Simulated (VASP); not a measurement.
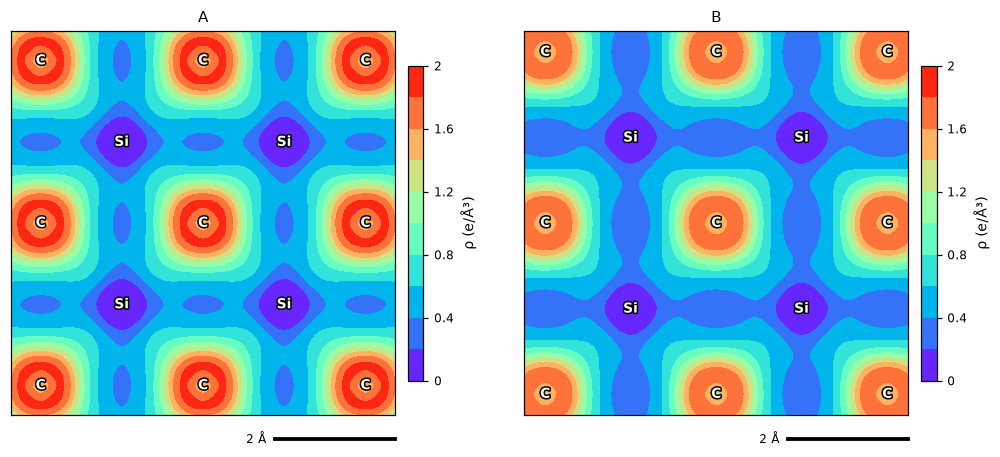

SiC. The valence pseudo-density of two cells that differ in size, on the (011) plane of each (indices in the axes of the calculation cell), at one length scale and on one colour scale: B has 8.2 Å³ an atom and A 7.0.

Computed with Kohn-Sham DFT of a periodic cell, PBE, VASP PAW PBE potentials, recommended in VASP.

In a PAW calculation such maps are meaningful between the atoms, not at the nuclei.

Question: What does the compression do to the bonding and the properties?

Answer: From the larger cell to the smaller, the shortest Si–C contact goes from 2.02 to 1.91 Å, and the density at its midpoint from 0.67 to 0.79 e/Å³; the pressure goes from 4.9 to 63 GPa.

Two timed runs behind this (PBE single point; inputs of 2 atoms) took 14 s of wall time each, on one MPI rank of Intel Xeon 6975P-C (Granite Rapids). Launch command: `mpirun -np 1 vasp_std > vasp.out`. The hosts were shared with other jobs.
